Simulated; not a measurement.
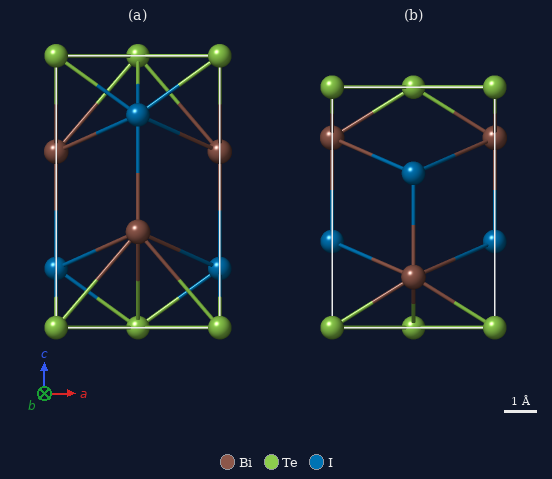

The structure of solid BiTeI (built on the LiBeP-129 type type) before (left) and after (right) a relaxation, at one scale.

The picture is a ball-and-stick view of the cell of the calculation, seen along the b axis.

The calculation used DFT, PBEsol, plane waves, PAW. Set-up: plane-wave cutoff 420 eV; k-point mesh 4 × 4 × 4; occupations fermi dirac; smearing width 0.03 eV; no spin polarisation; cell and atoms relaxed; force threshold 0.01 eV/Å; at most 120 steps.

What changed between the two?

The largest moves relative to the cell, 1.10 Å, are those of Bi and I atoms. By element the largest moves are Bi 1.10 Å, I 1.09 Å. Te stays in place. The volume changes by −12.6 %, with a = b 5.259 → 5.227 Å (−0.6 %), c 8.739 → 7.730 Å (−11.5 %). Near-neighbour distances that change, for instance: Bi–Te 4.050 → 3.079 Å, I–Te 3.245 → 3.808 Å, Bi–I 3.757 → 3.333 Å, Bi–I 3.902 → 3.868 Å. The space group stays P4/nmm (No. 129). Over 12 accepted moves (13 points after the start) the energy falls by 986 meV per atom. The largest force component goes from 1.3 to 0.007 eV/Å. The pressure goes from −4.60 to −0.02 GPa. The SCF was repeated once at an unchanged geometry on a basis and grid sized afresh for the cell, which shifted the energy by 0.6 meV per atom at most. Cost: 66 s on 2 threads of AMD EPYC 7R13 Processor (Zen 3), with other jobs on the host, peak memory 0.81 GiB.
